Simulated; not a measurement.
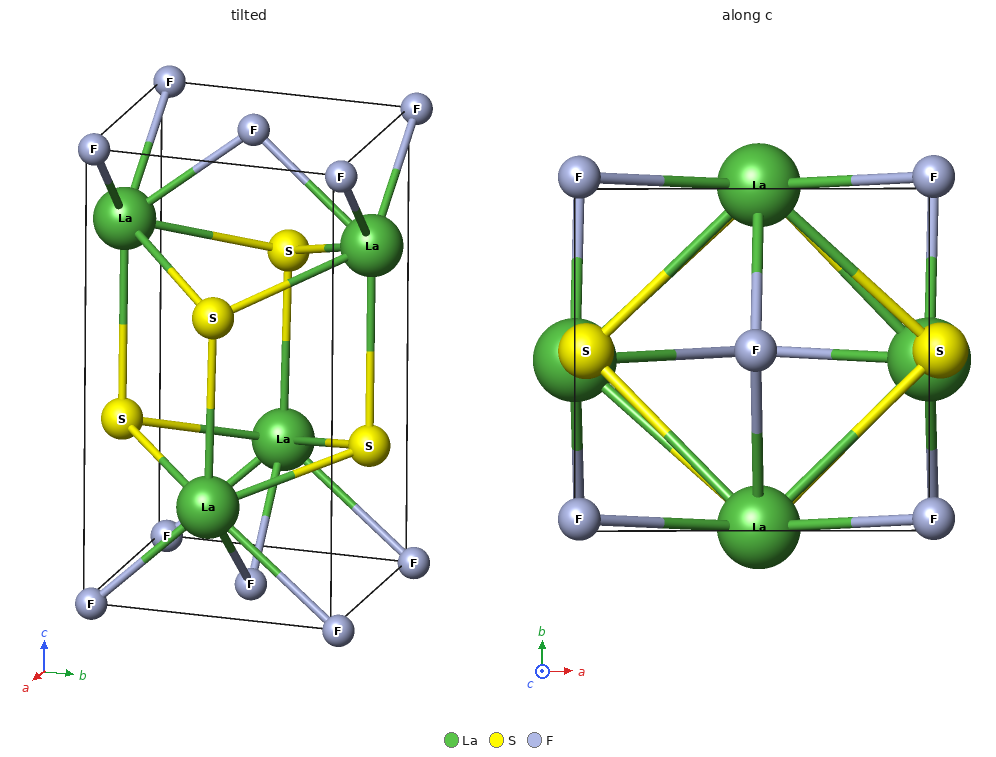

This ball-and-stick model is shown slightly off an axis and along the c axis. One unit cell is framed, with atoms on its boundary repeated. Cell: a = 4.15 Å, b = 4.01 Å, c = 7.28 Å, α = 91.79°, β = 91.22°, γ = 89.86°.

About the cell: it is a generated cell, made by putting these elements into a known structure type (the compound may or may not exist in this form), with the atoms shaken, and it is unrelaxed. A calculation with the program used it as input.

> What is this?

Its composition is LaSF. Space group: P1, with no symmetry beyond the lattice. It is a distorted form of a primitive tetragonal structure, space group P4/nmm (No. 129) within 0.45 Å: PbFCl type. There are 6 atoms in the cell: 2 La, 2 S, 2 F. Each La atom is coordinated by five S and four F (about 2.9 to 3.2 Å to S, 2.5 to 2.8 Å to F). Each S atom is coordinated by five La at about 2.9 to 3.2 Å. Each F is bonded to four La in a distorted tetrahedral arrangement at about 2.5 to 2.8 Å. The bonds build a three-dimensional framework.

Computational set-up: unnamed code, DFT, PAW plane waves, LDA, a 420 eV plane-wave basis, a 4×5×3 grid in reciprocal space, Gaussian smearing of 0.03 eV, no spin polarisation.

> How large a gap does the method give, if there is one?

A semiconductor at this level, with a gap of 1.91 eV on the k-mesh.

> What are the atomic charges by Bader's partition?

La +2.00 e; S -1.19 e; F -0.81 e.

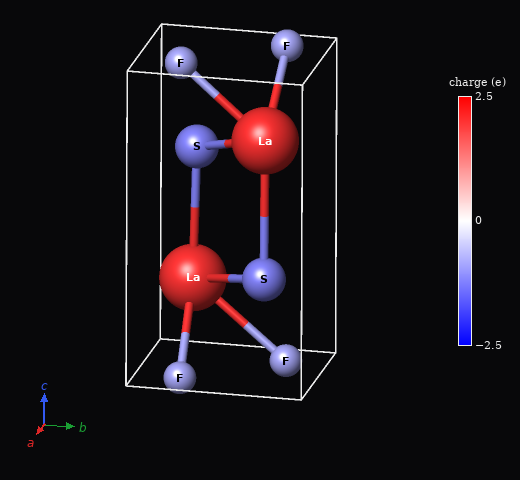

The atoms coloured by those charges. The run's cell of 6 atoms is drawn, so axes and origin can differ from the first picture.

> Are forces and stress small enough to call this relaxed?

No. The largest force is 0.69 eV/Å. The pressure is -8.7 GPa, so the cell would contract.

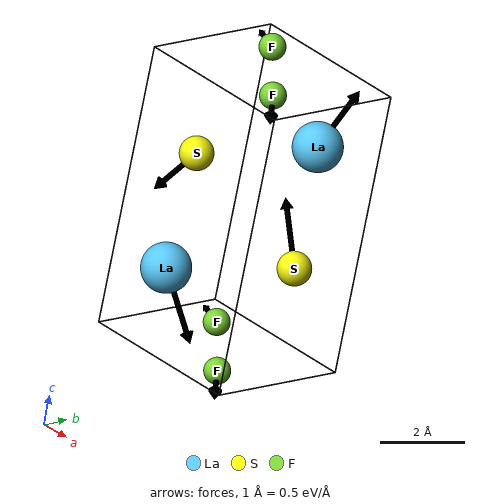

The forces as arrows. The run's cell of 6 atoms is drawn, so axes and origin can differ from the first picture.

Time and hardware: the run behind this (6 atoms in its input) took 32 s of wall time on one thread (processor not recorded). The program was a development build.
